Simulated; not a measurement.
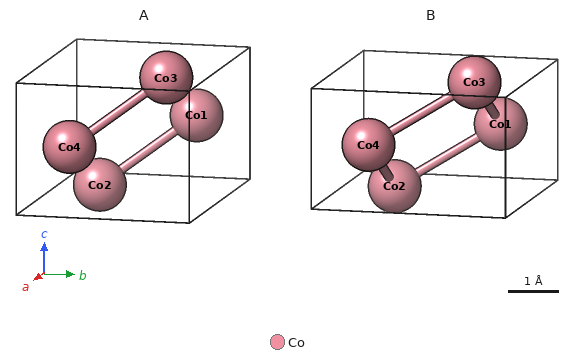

Two geometries of a crystal of Co (built on the random type) (coarse preliminary run), drawn at one scale. One is the start of a relaxation, the other its converged end. Style: ball-and-stick. Shown: the cell of the calculation, slightly off an axis.

All numbers below come from DFT PBE, scalar-relativistic, plane waves, PAW. Set-up: plane-wave cutoff 420 eV; k-point mesh 4 × 6 × 6; occupations gaussian; smearing width 0.1 eV; collinear spin; cell and atoms relaxed; force threshold 0.04 eV/Å; at most 70 steps.

Which geometry has the lower energy?

Structure B is the relaxed one. Case: random cell with space group Pnma (No. 62). The largest moves relative to the cell, 0.059 Å, are those of Co1, Co2, Co3 and Co4. Co2 goes roughly along −c. Cell: a 5.017 → 4.335 Å (−13.6 %), b 3.614 → 4.049 Å (+12.0 %), c 2.716 → 2.483 Å (−8.6 %). Volume −11.5 %. Among the contacts that change: Co1–Co3 2.915 → 2.498 Å, Co1–Co3 (another image) 2.794 → 2.497 Å, Co1–Co1 2.716 → 2.483 Å, Co1–Co2 2.410 → 2.488 Å. The space group (tolerance 0.01 Å) goes from Pnma (No. 62) to Cmcm (No. 63). Over 5 accepted moves (7 points after the start) the energy falls by 1.267 eV per cell of the calculation. Largest force component: 0.17 eV/Å at the start, 0.0016 eV/Å at the end. Pressure: −11.72 GPa at the start and −0.14 GPa at the end. The SCF was repeated twice at an unchanged geometry on a basis and grid sized afresh for the cell, which shifted the energy by 12.8 meV per cell of the calculation at most. The run took about 80 core-seconds on a shared host.

Limits of the set-up: the k-point mesh may be coarse for a cell with partly filled bands.
